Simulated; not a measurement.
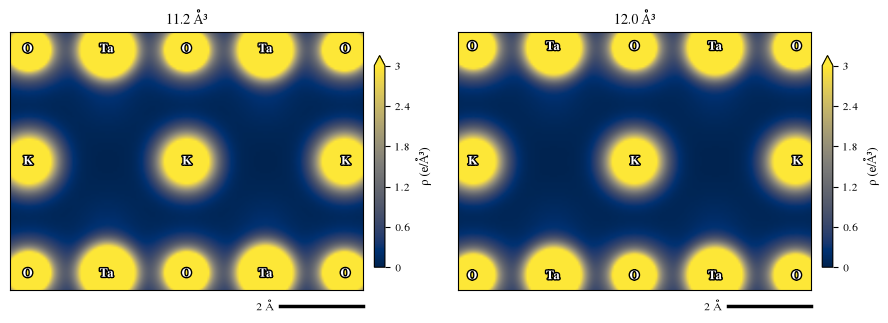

KTaO3. The valence electron density of cells scaled evenly to different volumes (given per atom above each panel), on the (101̄) plane of each (indices in the axes of the cell below), at one length scale and on one colour scale.

Started from the cubic perovskite prototype, which need not be the ambient phase.

The calculation used an electronic-structure code, DFT, r2SCAN, plane waves, PAW.

The density is the valence pseudo-density of a PAW calculation; it isn't the true density close to the nuclei.

The largest cell:

```yaml
crystal:
  lattice:
    - [3.91033, 0.00000, 0.00000]
    - [0.00000, 3.91033, 0.00000]
    - [0.00000, 0.00000, 3.91033]
  atoms:
    - { symbol: K, position: [0.00000, 0.00000, 0.00000] }
    - { symbol: Ta, position: [0.50000, 0.50000, 0.50000] }
    - { symbol: O, position: [0.50000, 0.50000, 0.00000] }
    - { symbol: O, position: [0.50000, 0.00000, 0.50000] }
    - { symbol: O, position: [0.00000, 0.50000, 0.50000] }
```

| volume (Å³/atom) | Ta–O contact in the plane (Å) | ρ at its midpoint (e/Å³) | pressure (GPa) | gap on the mesh (eV) | 
| --- | --- | --- | --- | --- |
| 11.24 | 1.915 | 1.058 | 33.5 | 2.93 | 
| 11.60 | 1.935 | ? | ? | ? | 
| 11.96 | 1.955 | 0.953 | 14.5 | 2.78 | 

### What values belong in the row with question marks?

Over the known rows ln ρ falls by 2.61 per Å of Ta–O distance (the line through the two), which gives 1.004 e/Å³ at 1.935 Å; the calculation gives 1.004 e/Å³. For the pressure, a straight line in volume between the neighbouring rows gives 24.0 GPa; the calculation gives 23.4, lower because pressure rises ever faster on compression. For the gap on the mesh, a straight line in volume between the neighbouring rows gives 2.85 eV; the calculation gives 2.85.

Cost: 3 timed runs behind this (r2SCAN single point; inputs of 5 atoms) took 1.9 to 2.3 s of wall time each, on 2 threads of AMD EPYC 7R13 (Zen 3). Launch command: `dft run input.yaml --threads 2 --pin off --max-ram 20275MiB --backend cpu --events-out ev --progress --plain --runs-dir out`. The hosts were shared, and the program was a development build.
